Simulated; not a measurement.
Consider SnSe.

```
CELL_PARAMETERS angstrom
5.04205 0.00000 0.00000
-2.52103 4.36654 0.00000
0.00000 0.00000 6.11409
ATOMIC_POSITIONS crystal
Sn 0.33333 0.66667 0.95877
Sn 0.66667 0.33333 0.45877
Se 0.33333 0.66667 0.41873
Se 0.66667 0.33333 0.91873
```

Space group P6₃mc; a cell that goes back to a database of computed crystals (as listed there, or changed since), not necessarily the ambient phase; started from the BeO-186 prototype, which need not be the ambient phase.

These are results of DFT, r2SCAN+rVV10, plane waves, PAW, not measurements.

### What can the converged valence pseudo-density and electron localisation function tell about the bonding?

Sn–Se (2.81 Å): the density is about 0.33 e/Å³ at the midpoint; the ELF is about 0.50 at the midpoint.

### Does the calculation make it a metal, or give it a gap?

It is gapped, with a Kohn–Sham gap of 0.84 eV at the computed k-points, an upper bound to the gap of this method.

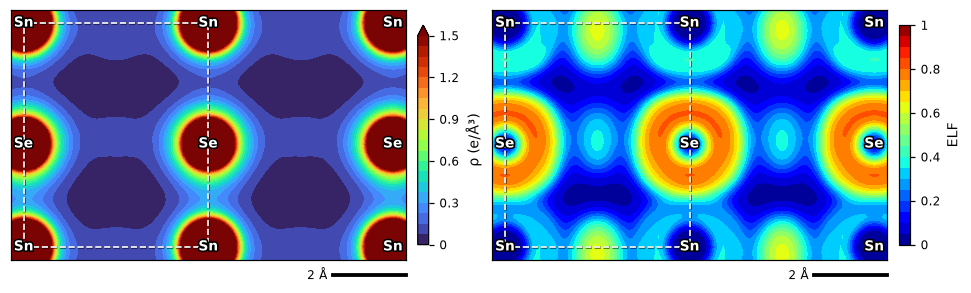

Computed valence pseudo-density and electron localisation function on the (010) plane of the conventional cell, in this order. 

Core electrons are frozen (PAW), and the valence fields are smoothed inside the atomic spheres.

The r2SCAN+rVV10 single point behind this (4 atoms in its input) took 39 s on 2 threads of Arm Neoverse N1, with a peak memory of 0.84 GiB. The command was `dft run input.yaml --threads 2 --pin off --max-ram 2211MiB --backend cpu --events-out ev --progress --plain --runs-dir out`. The host was shared with other jobs. The program was a development build.
